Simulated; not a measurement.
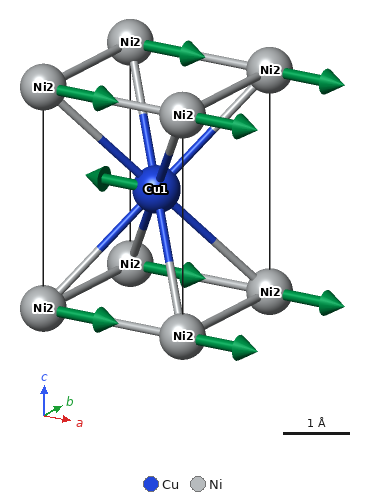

The lowest optical mode of solid CuNi (a generated structure), space group P4/mmm (No. 123), at the zone centre. Displacements are drawn as green arrows; their common scale and sign are arbitrary. The picture is a ball-and-stick view of the cell of the calculation, seen from a free direction.

The calculation used an electronic-structure code, DFT PBE, scalar-relativistic, plane waves, PAW. Set-up: plane-wave cutoff 420 eV; k-point mesh 22 × 22 × 16; occupations fermi dirac; smearing width 0.15 eV; no spin polarisation.

The frequencies depend somewhat on the k-mesh and the smearing.

Is this crystal at a minimum with respect to the drawn distortion?

Answer. Yes: this softest mode has a real frequency, and so have all others here. That speaks for this wave vector alone: the rest of the zone wasn't checked in this run. This is the E_u mode (doubly degenerate; one member of the set is drawn) at 189 cm⁻¹, the lowest optical level, infrared-active by symmetry. The Ni sublattice moves against the Cu sublattice, along a; the kinetic energy is shared as Ni 52 %, Cu 48 %. The crystal is a metal, so free carriers screen the infrared response.

Run time: the PBE phonon run behind this took 6.6 min of wall time on one thread of Intel Xeon at 2.7 GHz, with a peak memory of 1.8 GiB. Launch command: `dft run input.yaml --threads 1 --pin off --max-ram 2560MiB --backend cpu --events-out ev --progress --plain --runs-dir out`. The host was shared, so the time is rough. The program was a development build.
